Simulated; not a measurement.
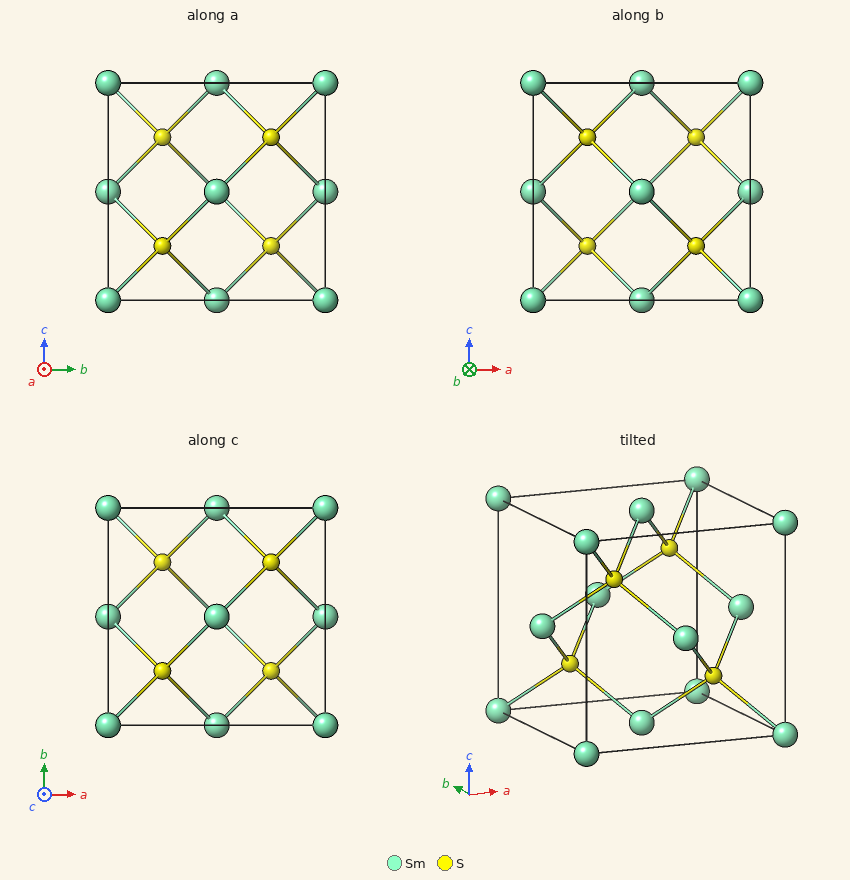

Drawn in the ball-and-stick manner and seen along the a axis, along the b axis, along the c axis and slightly off an axis. The conventional unit cell is drawn as a box.

Lattice parameters: a = 6.8347 Å, b = 6.8347 Å, c = 6.8347 Å, α = 90.000°, β = 90.000°, γ = 90.000°.

Q: Give the structure in the form of a CIF with its space group and independent sites.

A:
```cif
data_structure
_symmetry_space_group_name_H-M 'F -4 3 m'
_symmetry_Int_Tables_number 216
_cell_length_a 6.8347
_cell_length_b 6.8347
_cell_length_c 6.8347
_cell_angle_alpha 90.000
_cell_angle_beta 90.000
_cell_angle_gamma 90.000
_cell_volume 319.26
loop_
_atom_site_label
_atom_site_type_symbol
_atom_site_symmetry_multiplicity
_atom_site_Wyckoff_symbol
_atom_site_fract_x
_atom_site_fract_y
_atom_site_fract_z
_atom_site_occupancy
Sm1 Sm 4 a 0.0000 0.0000 0.0000 1
S1 S 4 d 0.2500 0.2500 0.7500 1
```

Its origin is a structure type filled with these elements by a generator (whether the compound takes this form wasn't checked). The cell was then strained or its atoms displaced on purpose. It went into a calculation with the program.

Timing: the PBE+U single point behind this (2 atoms in its input) took 11 s of wall time on 2 threads of Arm Neoverse V2, with a peak memory of 0.44 GiB. Launch command: `dft run input.yaml --threads 2 --pin off --max-ram 2662MiB --backend cpu --events-out ev --progress --plain --runs-dir out`. The host was shared, so the time is rough. The program was a development build.
